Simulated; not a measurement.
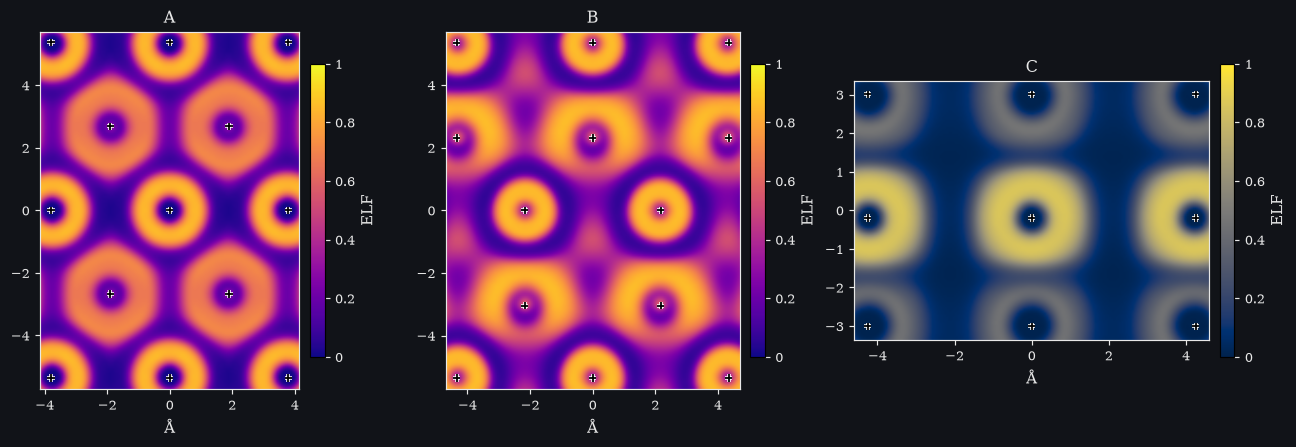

The ELF of 3 systems, each on a plane through atoms (crosses mark nuclei in the plane).

Level of theory: DFT PBE, scalar-relativistic, plane waves, PAW.

System 1: YSi, the (001) plane of the conventional cell. Space group Cmcm; started from the CrB prototype, which need not be the ambient phase; changed on purpose from its base cell (volume × 1.040); computed pressure about −3 GPa in this cell.

System 2: PbS, the (010) plane of the conventional cell. Space group I4mm; started from the rocksalt prototype; changed on purpose from its base cell (atom 1 (Pb) moved 0.2 A along y).

```
Pb S
1.0
    -3.00453    0.00000   -3.00453
    -3.00453    0.00000    3.00453
     0.00000    6.00906    0.00000
Pb S
2 2
Direct
  0.50000 0.50000 0.03328
  0.00000 0.00000 0.53328
  0.00000 0.00000 0.00000
  0.50000 0.50000 0.50000
```

System 3: LaAs, the (101̄) plane of the conventional cell. Space group Pm-3m; started from the CsCl prototype, which need not be the ambient phase; changed on purpose from its base cell (volume × 1.040); computed pressure about −2 GPa in this cell.

```
La As
1.0
     3.79428    0.00000    0.00000
     0.00000    3.79428    0.00000
     0.00000    0.00000    3.79428
La As
1 1
Direct
  0.00000 0.00000 0.00000
  0.50000 0.50000 0.50000
```

Match each panel to its system.

Panel A is system 3, LaAs: the plane holds La and As. La–As (3.29 Å): the ELF peaks at about 0.70 in the valence shell of As, 1.2 Å from its nucleus, and drops to about 0.20 between the two atoms. Panel B is system 1, YSi: the plane holds Y and Si. Y–Si (3.04 Å): the ELF peaks at about 0.85 in the valence shell of Si, 1.0 Å from its nucleus, and drops to about 0.10 between the two atoms. Panel C is system 2, PbS: the plane holds Pb and S. Pb–S (2.80 Å): the ELF peaks at about 0.85 in the valence shell of S, 0.8 Å from its nucleus, and drops to about 0.25 between the two atoms.

Wall times: PBE single point (2 runs, 2 atoms), 2.1 to 3.8 s each; PBE fixed-volume relaxation (4 atoms), 32 s. They ran on 2 threads of Arm Neoverse V2. Launch command: `dft run input.yaml --threads 2 --pin off --max-ram 2662MiB --backend cpu --events-out ev --progress --plain --runs-dir out`. The times give a sense of scale, and aren't a controlled comparison. The hosts were shared, so the times are rough. The program was a development build.
